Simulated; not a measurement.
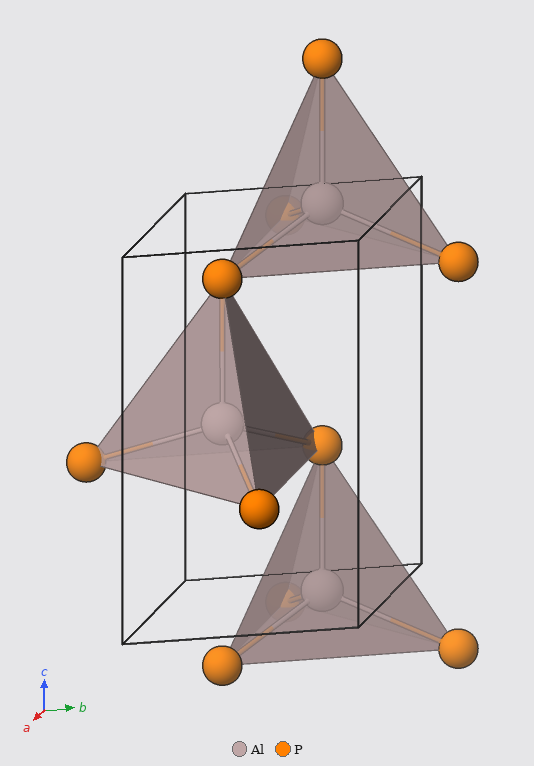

The figure gives a polyhedral picture of the atoms, viewed slightly off an axis. The edges of the unit cell are marked. Some neighbours outside the box are added.

AlP, a = 3.854 Å, b = 3.863 Å, c = 6.352 Å, α = 90.00°, β = 90.00°, γ = 119.92°. Strictly the space group is Cmc2_1 (No. 36, within 0.01 Å). It is a distorted form of a primitive hexagonal structure, space group P6_3mc (No. 186) within 0.25 Å: wurtzite. The model was built from a structure type filled with these elements by a generator (whether the compound takes this form wasn't checked). The cell was then strained or its atoms displaced on purpose. It was the input of a calculation with the program.

This one geometry was computed with an electronic-structure code (DFT, plane waves, PAW) at three levels of theory: r2SCAN, PBE and HSE06. It was relaxed with r2SCAN and then strained.

Q: How does the band gap change with the level of theory?

A: PBE: a gap of 1.93 eV, indirect; r2SCAN: a gap of 2.28 eV, indirect; HSE06: a gap of 2.65 eV, indirect.

Q: Collect the results in a table.

A:
| level | cutoff (eV) | k-mesh of the run's cell | gap (eV) | pressure (GPa) |
| --- | --- | --- | --- | --- |
| r2SCAN | 500 | 12×12×4 | 2.28 | 0.3 |
| PBE | 420 | 12×12×4 | 1.93 | 1.6 |
| HSE06 | 420 | 6×6×4 | 2.65 | 0.2 |

Gaps are taken on the k-mesh, the band path or extra points of each run.

Wall time of the runs with 4 atoms in the input: PBE single point, 5.3 s; r2SCAN single point, 12 s; HSE06 single point, 55 s. They ran on 4 threads (processor not recorded). Each time covers all that its run computed. The program was a development build.
